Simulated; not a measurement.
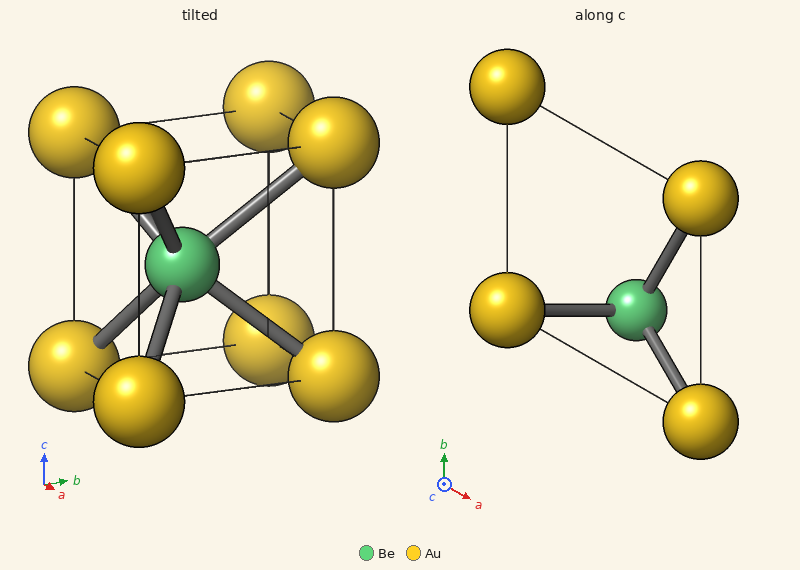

Ball-and-stick representation of a periodic structure, projected slightly off an axis and along the c axis. Lines trace the edges of the conventional unit cell.

BeAu, tungsten carbide (WC) type, space group P-6m2 (No. 187), a = 3.347 Å, b = 3.347 Å, c = 2.924 Å, α = 90.00°, β = 90.00°, γ = 120.00°. Starting structure: a structure type filled with these elements by a generator (whether the compound takes this form wasn't checked). Earlier steps of the study may have refined or changed the cell and positions. A calculation with the program used it as input.

This one geometry was computed with an electronic-structure code (DFT, plane waves, PAW) at four levels of theory: PBEsol, PBE, r2SCAN and PBE with spin-orbit coupling.

Q: Which level gives the highest pressure at this volume, and what does that say about its equilibrium volume?

A: Highest: PBE (0.0 GPa), which points to the largest equilibrium volume. Lowest, with the smallest volume: PBEsol (-4.5 GPa). Levels within 0.5 GPa of each other can't be told apart.

Q: How does the band gap change with the level of theory?

A: All levels give a metal.

Q: Collect the results in a table.

A:
| level | cutoff (eV) | k-mesh of the run's cell | gap (eV) | pressure (GPa) |
| --- | --- | --- | --- | --- |
| PBEsol | 420 | 18×18×18 | metal | -4.5 |
| PBE | 420 | 18×18×18 | metal | 0.0 |
| r2SCAN | 500 | 18×18×18 | metal | -1.9 |
| PBE with spin-orbit coupling | 420 | 18×18×18 | metal | -0.9 |

Gaps are taken on the k-mesh, the band path or extra points of each run.

Wall-clock times with 2 atoms in the input: PBEsol single point, 41 s; PBE single point, 41 s; PBE single point with spin-orbit coupling, 76 s; r2SCAN single point, 77 s. They ran on one thread of Arm Neoverse V2. Launch command: `dft run input.yaml --threads 1 --pin off --max-ram 2560MiB --backend cpu --events-out ev --progress --plain --runs-dir out`. This isn't a like-for-like benchmark. The hosts were shared with other jobs. The program was a development build.
